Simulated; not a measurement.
Ni (P6_3/mmc, No. 194): the input geometry of an electronic-structure calculation (not necessarily at equilibrium); the starting structure was generated, so it need not be a known form of this composition.

```
CELL_PARAMETERS angstrom
2.44585 0.00000 0.00000
-1.22292 2.11817 0.00000
0.00000 0.00000 4.03435
ATOMIC_POSITIONS crystal
Ni 0.33333 0.66667 0.25000
Ni 0.66667 0.33333 0.75000
```

What will a HAADF-like image along [102] show? Simulated incoherent Z contrast: every atom adds Z^1.7 spread by a probe of 0.63 Å full width; channelling and multiple scattering are left out. A slight drift and the speckle of an amorphous layer were added.

Answer. The columns repeat on a rectangular net of 1.17 × 2.12 Å (plane group p2mg). All columns are alike (Ni). The shortest distance between visible columns is 0.92 Å in projection. Along the beam the structure repeats every 8.43 Å (by the cell; the image doesn't show it).

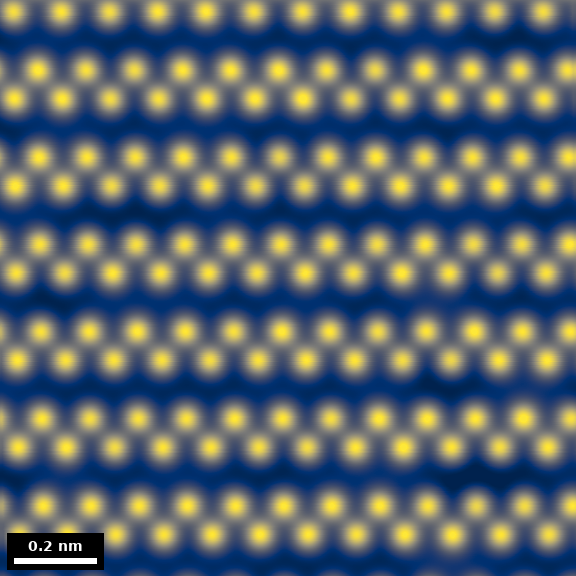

The simulated image.

The run behind this (2 atoms in its input) took 35 s of wall time on one thread of Intel Xeon Platinum 8259CL (Skylake/Cascade Lake). The host was shared, so the time is rough. The program was a development build.
